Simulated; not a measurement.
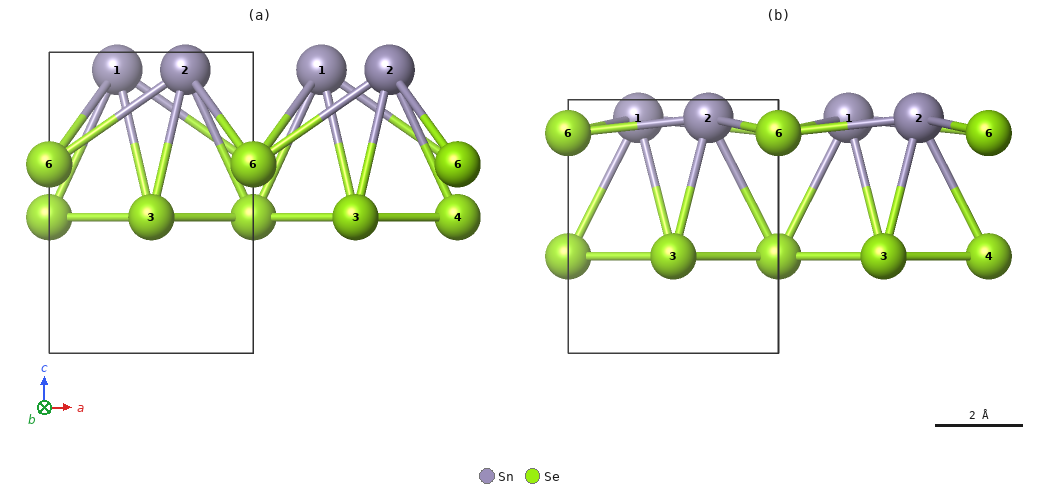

The structure of crystalline SnSe$_{2}$ (a generated structure, set up in P6mm) (coarse preliminary run) before (left) and after (right) a relaxation, at one scale.

A ball-and-stick model of the cell of the calculation, repeated 2 × 1 × 1 with one cell outlined, seen along the b axis.

All numbers below come from DFT PBE, scalar-relativistic, plane waves, PAW. (plane-wave cutoff 420 eV; k-point mesh 6 × 6 × 4; occupations gaussian; smearing width 0.1 eV; no spin polarisation; cell and atoms relaxed; force threshold 0.04 eV/Å; at most 70 steps)

What changed between the two?

The energy falls by 405 meV per atom in 11 accepted moves (12 points after the start). Largest force component: 0.71 eV/Å at the start, 0.0032 eV/Å at the end. Pressure: −0.45 GPa at the start and 0.04 GPa at the end. The SCF was repeated once at an unchanged geometry on a basis and grid sized afresh for the cell, which shifted the energy by 0.1 meV per atom at most. The atom that moves furthest relative to the cell is a Se atom (1.40 Å along +c). Largest moves by element: Se 1.40 Å, Sn 0.08 Å. The volume changes by −10.6 %, with a = b 5.425 → 5.586 Å (+3.0 %), c 6.918 → 5.834 Å (−15.7 %). Some distances before and after: Se–Se 2.973 → 3.980 Å, Se–Sn 3.858 → 3.100 Å, Se–Sn 3.814 → 3.244 Å, Se–Sn 3.736 → 3.571 Å. The space group stays P6mm (No. 183). The run took 92 s on 1 thread of AMD EPYC 9R45 96-Core Processor (Zen 5), on a shared host, peak memory 0.53 GiB.

Limits of the set-up: without a dispersion correction the spacing of layers or molecules that only dispersion holds together is unreliable.
